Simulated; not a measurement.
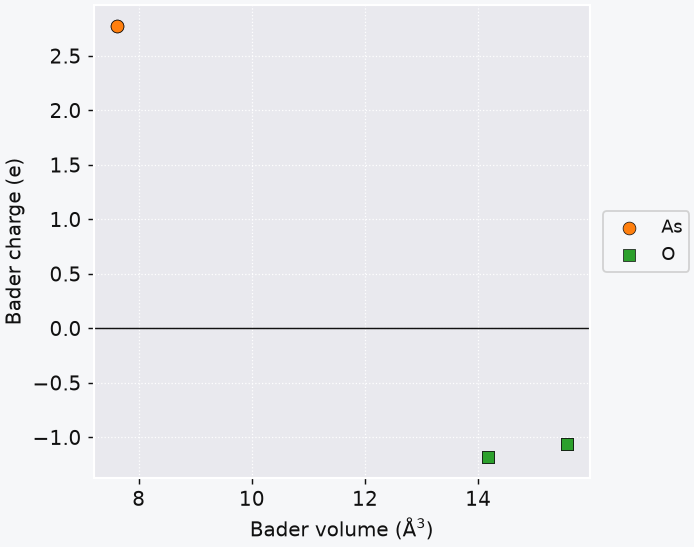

Bader charges of the atoms (positive: electrons lost), against the volumes of their basins.

The material is As2O5, space group P-62m, 7 atoms in the cell.

DFT PBE, scalar-relativistic, plane waves, PAW, no spin polarisation, 12×12×10 k mesh, 420 eV cutoff, Gaussian smearing of 0.1 eV.

What are the charges by element?

The Bader charges are As +2.77 e and O from −1.18 to −1.06 e. Electrons move from As to O, 5.5 e a cell.

Which atoms take the most room?

O has the largest basins, 15.0 Å³ on average, and As the smallest, 7.6 Å³.

The structure is an invented one, so it need not be a known or stable phase.

The PBE single point behind this (7 atoms in its input) needed 3.9 min (wall time) on one thread of Arm Neoverse V1, with a peak memory of 0.76 GiB. The host was shared, so the time is rough. The program was a development build.
